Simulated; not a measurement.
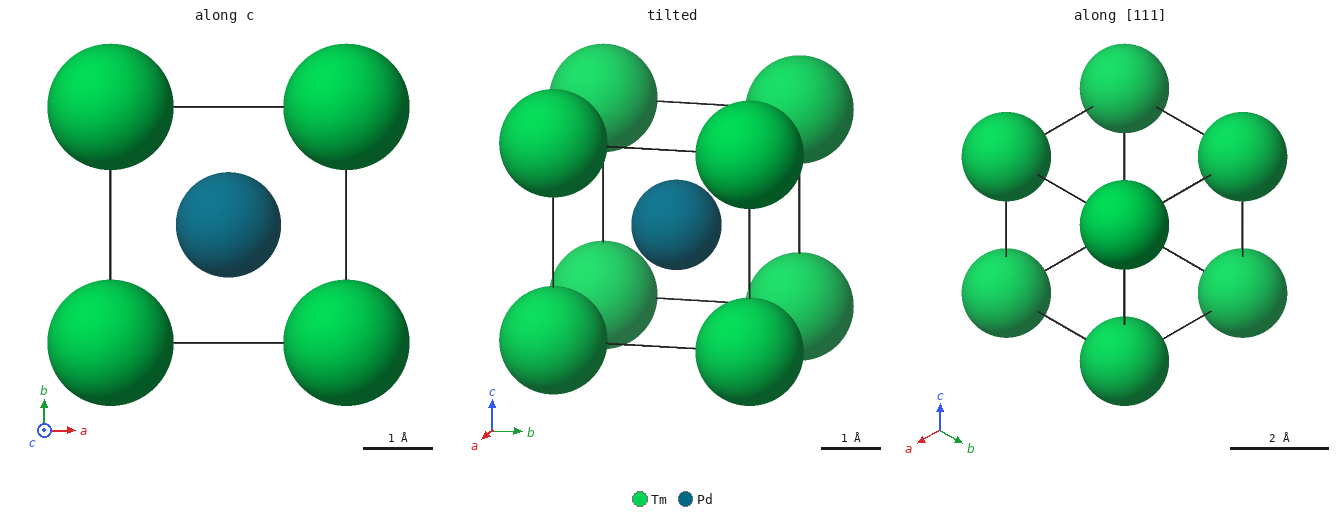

The figure gives a spheres-only picture of the atoms, viewed along the c axis, slightly off an axis and along [111]. Atoms at the boundary of the conventional unit cell (the box) are drawn once for each face, edge or corner they touch.

Lattice parameters: a = 3.435 Å, b = 3.435 Å, c = 3.435 Å, α = 90.00°, β = 90.00°, γ = 90.00°.

### What is the chemical formula?

TmPd. The cell holds 1 Tm, 1 Pd, counting shared atoms by their share.

### Which space group does it belong to?

Pm-3m (No. 221), with Tm on 1a and Pd on 1b.

### To which structure type does it belong?

Caesium chloride (CsCl, B2) type.

The model was built from a structure type known for this compound. The cell was then set to another volume. It was the input of a calculation with the program.

The PBEsol single point behind this (2 atoms in its input) took 48 s of wall time on 4 threads (processor not recorded). The program was a development build.
